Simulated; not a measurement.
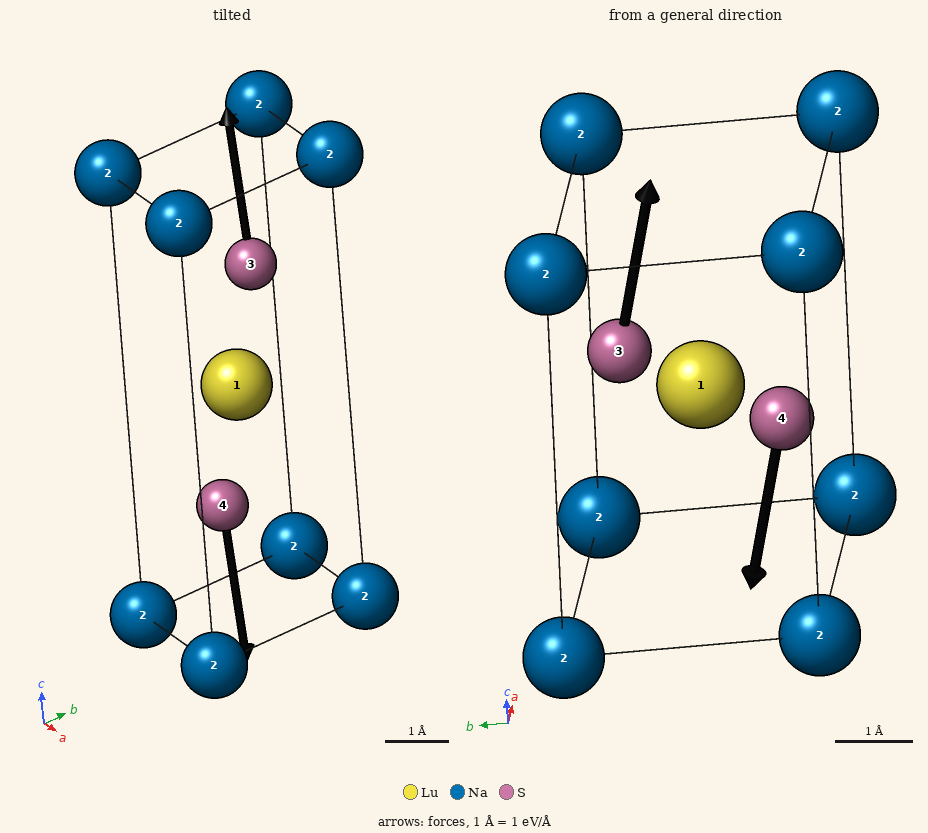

The image is a spheres-only drawing of a crystal, viewed slightly off an axis and from a general direction. Lines trace the edges of the simulation cell. The arrows are the computed forces on the atoms.

System: NaLuS₂. All computed values are from DFT, PAW plane waves, PBE. Settings: plane-wave cutoff 420 eV, an 8×8×8 k-point grid, Fermi-Dirac smearing of 0.1 eV, no spin polarisation.

### Has this structure been optimised to equilibrium?

No. The atoms still feel forces of up to about 2.3 eV/Å, far above a usual threshold of 0.01 to 0.03 eV/Å.

### Which atom is furthest from force balance?

S3 and S4, about 2.3 eV/Å.

The geometry is that of a generated cell, made by putting these elements into a known structure type (the compound may or may not exist in this form), without relaxation. It was run through an electronic-structure code as a DFT input.

Cost: the run behind this (4 atoms in its input) needed 31 s of wall time on one thread (processor not recorded). The program was a development build.
